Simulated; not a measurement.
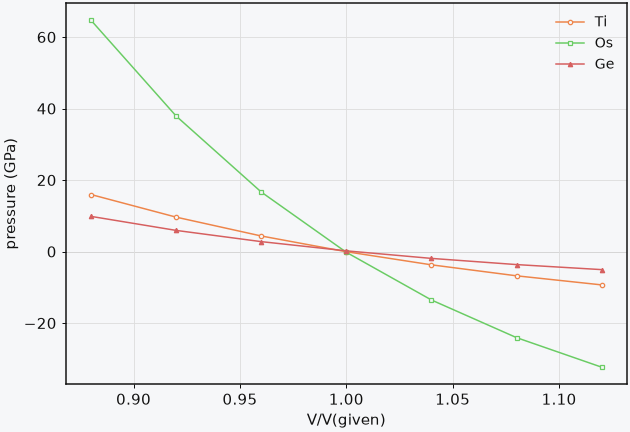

How it was computed, with an electronic-structure code: plane-wave DFT, scalar-relativistic PAW made under PBE with cores redone for the functional, no dispersion; the given relaxed cell is scaled uniformly, energy at zero smearing counts from the unscaled cell, pressure at the given Fermi-Dirac smearing is positive in compression. Level: RPBE, no spin polarisation.

| setting | value |
| --- | --- |
| wave cutoff | 420 eV |
| smearing width | 0.1 eV |

**Figure.** Pressure against V/V(given), with one curve for each element, for Ge, Os and Ti (all in space group Fm-3m (No. 225)).

Settings that differ: Ti: k mesh 15×15×15; Os: k mesh 16×16×16; Ge: k mesh 14×14×14; V(given) differs: Ti 17.96 Å³/atom, Os 14.50 Å³/atom, Ge 20.07 Å³/atom.

The fitted equilibrium volumes, smallest first, are Os 14.48, Ti 17.91, Ge 20.18 Å³/atom. The fitted bulk moduli, smallest first, are Ge 57, Ti 101, Os 376 GPa. For Ti, the pressure falls from 15.97 GPa at V/V(given) 0.88 to −9.30 GPa at 1.12, and changes sign near 1.00. For Os, the pressure falls from 64.71 GPa at V/V(given) 0.88 to −32.31 GPa at 1.12, and changes sign near 1.00. For Ge, the pressure falls from 9.86 GPa at V/V(given) 0.88 to −5.03 GPa at 1.12, and changes sign near 1.00.

Time and hardware: 21 timed runs behind this (RPBE equation of state) needed 0.67 to 1.3 s of wall time each (median 0.77 s), on 2 threads of Arm Neoverse V1 (where recorded). Some hosts were shared with other jobs. The program was a development build.
